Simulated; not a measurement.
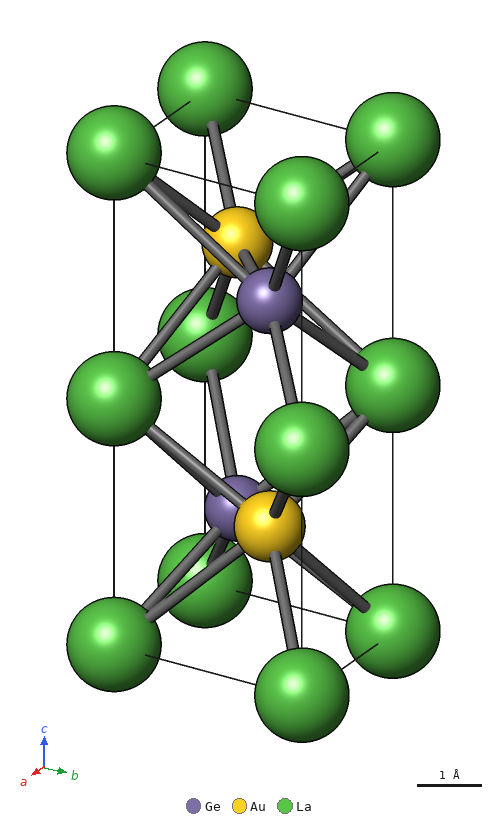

Drawn in the ball-and-stick manner and seen slightly off an axis. The simulation cell is outlined; an atom on or near a face, edge or corner is repeated at each equivalent position.

```yaml
crystal:
  lattice:
    - [2.25517, 3.90607, 0.00000]
    - [-2.25517, 3.90607, 0.00000]
    - [0.00000, 0.00000, 8.02504]
  atoms:
    - { symbol: Ge, position: [0.33330, 0.33340, 0.22890] }
    - { symbol: Ge, position: [0.66660, 0.66670, 0.72890] }
    - { symbol: Au, position: [0.33330, 0.33340, 0.77000] }
    - { symbol: Au, position: [0.66660, 0.66670, 0.27000] }
    - { symbol: La, position: [0.00000, 0.00000, 0.00420] }
    - { symbol: La, position: [0.00000, 0.00000, 0.50420] }
```

Computational set-up: DFT, PAW plane waves, r2SCAN, plane waves up to 500 eV, the zone sampled with 7×7×3 points, Gaussian smearing of 0.019 eV, no spin polarisation.

### What net charge does each kind of atom have (Bader)?

La +1.64 e; Ge -0.59 e; Au -1.05 e.

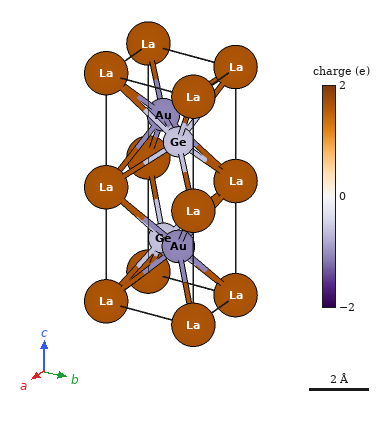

The atoms coloured by those charges.

The geometry is that of a generated cell, made by putting these elements into a known structure type (the compound may or may not exist in this form), without relaxation. It was run through an electronic-structure code as a DFT input.

The run behind this (6 atoms in its input) took 3.6 min (wall time) on one thread (processor not recorded). The program was a development build.
